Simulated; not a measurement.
# Single-point calculation, with input and output: CHF$_{3}$

System: CHF$_{3}$ (molecule in a box, 5 atoms in the cell).
Method: DFT PBE, scalar-relativistic, plane waves, PAW, no spin polarisation.

The structure derives from an entry of the Crystallography Open Database. It belongs to a series of runs on one base structure; here: the molecular layer at its places in the relaxed adsorbed structure. Figures and captions count atoms from 1; the log counts them from 0 in places.

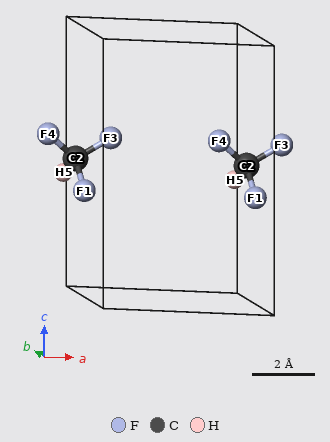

**Figure 1.** The structure (ball-and-stick view of the cell of the calculation, with the vacuum cut short, seen slightly off an axis; atoms are numbered from 1 in the order of the input). An atom can appear more than once, as a periodic image. Near neighbours in the periodic cell (some may lie outside the picture): F has 1 C at 1.33 to 1.41 Å; C has 3 F at 1.33 to 1.41 Å and 1 H at 1.10 Å; H has 1 C at 1.10 Å.

Key numbers

- outcome: converged
- electrons treated: 26
- free energy: −2690.7653 eV
- Fermi energy: −4.859 eV
- gap on the k-point mesh: 8.50 eV
- largest force (length of the vector): 1.643 eV/Å
- hardware: 4 threads of Arm Neoverse V2, 24 GiB of memory available, shared host
- wall time: 3.5 s (CPU time 14 s)
- peak memory: 0.84 GiB

Input
```yaml
crystal:
  lattice:
    - [5.8152957309, 0.0, 0.0]
    - [-2.9076478655, 5.0361938335, 0.0]
    - [0.0, 0.0, 24.9884690814]
  atoms:
    - { symbol: F, position: [-0.0022457868, 0.5038891123, 0.6102408807] }
    - { symbol: C, position: [-0.0157260032, 0.680547087, 0.6468380972] }
    - { symbol: F, position: [0.2173280779, 0.8040712771, 0.6722400837] }
    - { symbol: F, position: [-0.2077703468, 0.5318922377, 0.6816101618] }
    - { symbol: H, position: [-0.0574389333, 0.8178035593, 0.6241642275] }
basis:
  ecutwfc: 420
kpoints:
  mp_grid: { grid: [4, 4, 1] }
hamiltonian:
  xc: pbe
scf:
  occupations: { method: gaussian, width: 0.1 }
output:
  forces: true
  eigenvalues: true
  write_density: true
  volumetric_format: npy
efield:
  axis: 3
  dipole_correction: true
  ramp_width: 0.04
```

Command:
```bash
dft run input.yaml --threads 4 --pin off --max-ram 10240MiB --backend cpu --events-out ev --progress --plain --runs-dir out
```

What the program printed
```
Engine: dft, aarch64-unknown-linux-gnu
Pseudopotentials: kind: paw
Pseudopotential: F, paw, valence charge 7, recommended cutoff 420 eV (normal), F.paw
Pseudopotential: C, paw, valence charge 4, recommended cutoff 420 eV (normal), C.paw
Pseudopotential: H, paw, valence charge 1, recommended cutoff 420 eV (normal), H.paw
Functional definition: PBE
  parameter kappa = 0.804
  parameter beta = 0.06672455060314922
  exchange = pbe_x(kappa = kappa, mu = beta*pi^2/3)
  correlation = pbe_c(beta = beta)
Crystal: 5 atoms, lattice volume = 731.836 Å³
Basis set: ecut = 420 eV, 14303 PW (Γ), exchange–correlation on 80×80×360 points (8 copies of the dense FFT grid, shifted against one another)
Bands: 18, of which v1, the nominal top of the filled ones, is band 13 counted from 1 (12 counted from 0)
Symmetry: 1 space group operations
Space group: P1 (ITA 1), of the structure as read, at distance tolerance 9.0e-5 Å
k-points: 10 of 16 (time reversal used)
Non-local potential: F, projectors of the file, l = 0: 2, l = 1: 2, l = 2: 1
Non-local potential: C, projectors of the file, l = 0: 2, l = 1: 2, l = 2: 1
Non-local potential: H, projectors of the file, l = 0: 2, l = 1: 1
PAW form: soft (Blöchl's): semilocal exchange-correlation on the pseudo side does not see the compensation charge
PAW one-centre angular grid: F, 110 points (default); XC on 64 Gauss nodes
PAW one-centre angular grid: C, 110 points (default); XC on 64 Gauss nodes
PAW one-centre angular grid: H, 110 points (default); XC on 64 Gauss nodes
Initial density: superposition of atomic densities (neutral atoms: chi_scale 0, normalization atom), corrected by the library's trained network
Initial wavefunctions: pseudopotential atomic-orbital guess
Functional: x = pbe(κ = 0.804, μ = 0.2195149727645171), c = pbe(β = 0.06672455060314922)
SCF iter   1: F=—  HF=-2690.770549 eV  |F-HF|=—  |Δ(HF+E_count)|=         —  Δρ=1.84e-3  dr2=2.47e-2  ethr=1.77e-3  p=-0.035 e·Å  D=-8.66e-3 V/Å  ΔV_dip=0.22 eV  dr2_dipole=2.80e-4  V_vac-E_F(+/−)=5.69/5.47 eV  ⟨swp⟩=7.0  Hψ=1113  notcnv=0
efield: sawtooth ramp at fractional position 0.1259 (placed from the atoms, in the widest stretch of the axis that holds none; the zero of the levels goes with the place), width 0.0400; the density the first Hamiltonian is built on has a dipole p = -0.035 e·Å; the dipole correction subtracts the counter field D = -8.66e-3 V/Å, which shifts the + side's vacuum level by +0.22 eV against the − side's; the planar-averaged density in the ramp window peaks in size at 9.0e-7 e/Å³
preconditioner: auto → Resta (q_TF=auto, 1.564 Å⁻¹)  ε∞=1.2  [insulator: Δε(μ)=8.607 eV  Ē_g=13.008 eV  σ=0.100 eV  W_gap=1.00  n_scr=54 (ndim 8)  ℏωp=6.1 eV  f_vac=0.869  D(μ)=0.00/eV (n_scr^D=0)  ε∞_Penn≈1.2  vacuum switching on, ρ_ref=1.2e-2 e/Å³]
SCF iter   2: F=—  HF=-2690.765105 eV  |F-HF|=—  |Δ(HF+E_count)|=   5.44e-3  Δρ=1.00e-3  dr2=3.83e-3  ethr=9.50e-5  p=-0.057 e·Å  D=-1.41e-2 V/Å  ΔV_dip=0.35 eV  dr2_dipole=5.75e-5  V_vac-E_F(+/−)=5.64/5.29 eV  ⟨swp⟩=2.2  Hψ=389  notcnv=0  defer=6
SCF iter   3: F=—  HF=-2690.764860 eV  |F-HF|=—  |Δ(HF+E_count)|=   2.46e-4  Δρ=3.41e-4  dr2=6.99e-4  ethr=1.47e-5  p=-0.066 e·Å  D=-1.64e-2 V/Å  ΔV_dip=0.41 eV  dr2_dipole=6.73e-6  V_vac-E_F(+/−)=5.66/5.25 eV  ⟨swp⟩=2.0  Hψ=275  notcnv=0  defer=6
SCF iter   4: F=—  HF=-2690.765143 eV  |F-HF|=—  |Δ(HF+E_count)|=   2.83e-4  Δρ=1.40e-4  dr2=1.51e-4  ethr=2.69e-6  p=-0.070 e·Å  D=-1.72e-2 V/Å  ΔV_dip=0.43 eV  dr2_dipole=3.78e-6  V_vac-E_F(+/−)=5.65/5.22 eV  ⟨swp⟩=2.0  Hψ=262  notcnv=0  defer=6
SCF iter   5: F=—  HF=-2690.765292 eV  |F-HF|=—  |Δ(HF+E_count)|=   1.49e-4  Δρ=3.82e-5  dr2=1.03e-5  ethr=5.82e-7  p=-0.073 e·Å  D=-1.80e-2 V/Å  ΔV_dip=0.45 eV  dr2_dipole=7.09e-8  V_vac-E_F(+/−)=5.65/5.20 eV  ⟨swp⟩=2.0  Hψ=280  notcnv=0  defer=7
SCF iter   6: F=—  HF=-2690.765319 eV  |F-HF|=—  |Δ(HF+E_count)|=   2.63e-5  Δρ=1.28e-5  dr2=6.59e-7  ethr=3.95e-8  p=-0.073 e·Å  D=-1.82e-2 V/Å  ΔV_dip=0.45 eV  dr2_dipole=5.73e-9  V_vac-E_F(+/−)=5.65/5.19 eV  ⟨swp⟩=2.0  Hψ=284  notcnv=0  defer=10
SCF iter   7: F=-2690.765322 eV  HF=-2690.765321 eV  |F-HF|=7.16e-8  |Δ(HF+E_count)|=   2.74e-6  Δρ=2.52e-6  dr2=1.90e-8  ethr=3.85e-10  p=-0.074 e·Å  D=-1.82e-2 V/Å  ΔV_dip=0.45 eV  dr2_dipole=1.05e-10  V_vac-E_F(+/−)=5.65/5.19 eV  ⟨swp⟩=15.9  Hψ=1237  notcnv=0
SCF 1 converged in 7 iterations: F = -2690.765322 eV  dr2 = 1.90e-8
  greatest PAW one-centre occupation: 0.934 electrons in one spin orbital (limit 2), on the F atom at site 3 (counted from 0), in its partial waves of l = 0
```

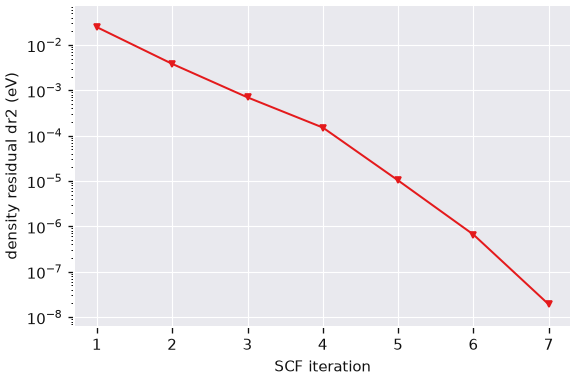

**Figure 2.** Convergence of the self-consistent field: density residual dr2 against the SCF iteration. The residual falls at every step.

```
SCF converged after 7 iterations
Free energy (F): -2690.765322 eV
Harris-Foulkes:  -2690.765321 eV  (|F-HF|=7.16e-8)
Internal energy: -2690.765322 eV  (E = F + TS)
E sigma→0 (E₀):  -2690.765322 eV
Fermi energy:    -4.859361 eV
Dipole field:    D = -0.018201 V/Å  (p = -0.073614 e·Å, saw-weighted, corrected)
Work function:   Φ+ = 5.6476 eV   Φ− = 5.1928 eV
Levels:          The Fermi level and band energies are counted from a zero that moves with the ramp; work functions are not
--- Per-component energies (eV) ---
  E_band       = -426.455113
  E_kinetic    = 717.918059
  E_local      = -10303.389141  (includes V_loc(G=0)·N_el)
  E_nonlocal   = 247.511417
  E_hartree    = 4744.700450
  E_xc         = -292.898385
  E_vxc        = -373.351335  (∫ρ·V_xc dr)
  E_paw        = -700.577711  (= ΣΔE_a)
  E_vpaw       = -204.625916  (= ΣTr[D̂ρ^β])
  E_aug_tail   = 0.004770  (compensation charges beyond the density's cutoff)
  E_efield     = 0.000670  (sawtooth field / dipole correction)
  E_vefield    = 0.076883  (∫n·V_field dr)
  E_ewald      = 2895.964550
  E_smearing   = -0.000000  (= −TS)
  E_closure    = 0.000000  (closes the sum)
  Σ components = -2690.765322   (vs F -2690.765322, Δ=0.00e0)
--- Forces (eV/Å), atoms counted from 1 ---
  atom   1  F     -0.44901555     0.70216103     0.56146367
  atom   2  C      0.64022809    -1.07754199    -1.06221876
  atom   3  F      0.02462595     0.24569323     0.13562887
  atom   4  F     -0.21331013     0.09468889     0.17020988
  atom   5  H     -0.00255902     0.03503509     0.19490291
  max |Σ_I F_I| component: 3.63e-5 eV/Å
--- Band table (eV; the first three rows and the last of 10) ---
  k-point 0: bands = ["-32.6632", "-30.6929", "-29.9339", "-17.4757", "-14.4361", "-14.2727", "-14.0052", "-10.8223", "-10.8150", "-9.9954", "-9.7118", "-9.2547", "-9.1593", "-0.6109", "0.1166", "0.5206", "1.0227", "1.1587"]
  k-point 1: bands = ["-32.6625", "-30.6941", "-29.9338", "-17.4735", "-14.4335", "-14.2801", "-14.0019", "-10.8202", "-10.8137", "-10.0154", "-9.7141", "-9.2527", "-9.1347", "-0.3383", "0.4638", "0.8818", "1.3566", "1.4302"]
  k-point 2: bands = ["-32.6619", "-30.6952", "-29.9337", "-17.4713", "-14.4305", "-14.2879", "-13.9986", "-10.8205", "-10.8096", "-10.0362", "-9.7161", "-9.2507", "-9.1100", "0.2059", "0.8162", "1.3386", "1.6571", "1.9112"]
  k-point 9: bands = ["-32.6627", "-30.6935", "-29.9339", "-17.4813", "-14.4408", "-14.2754", "-14.0034", "-10.8214", "-10.8056", "-9.9981", "-9.7165", "-9.2531", "-9.1090", "0.1305", "0.9121", "1.3399", "1.6660", "1.9024"]
```

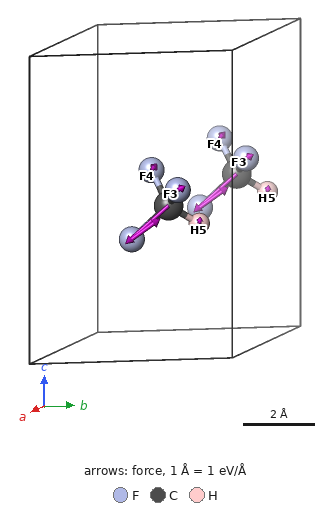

**Figure 3.** Forces on the atoms as pink arrows (ball-and-stick view of the cell of the calculation, with the vacuum cut short, seen slightly off an axis; atoms are numbered from 1 in the order of the input). The largest act on C2 (1.64 eV/Å); F1 (1.00 eV/Å). The geometry is not a stationary point of this energy.

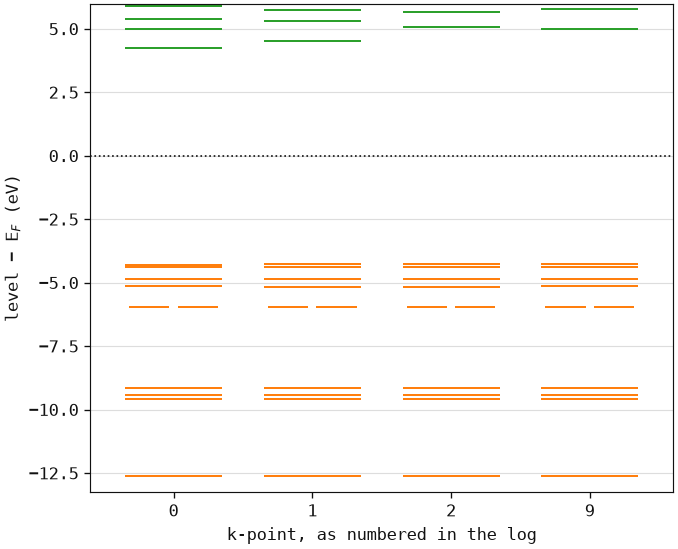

**Figure 4.** Kohn–Sham levels near the Fermi level (dotted) at the few k-points that the log prints; levels within 0.02 eV of each other stand side by side. Among these points the highest filled and lowest empty levels are 8.50 eV apart, which is the gap on the mesh.
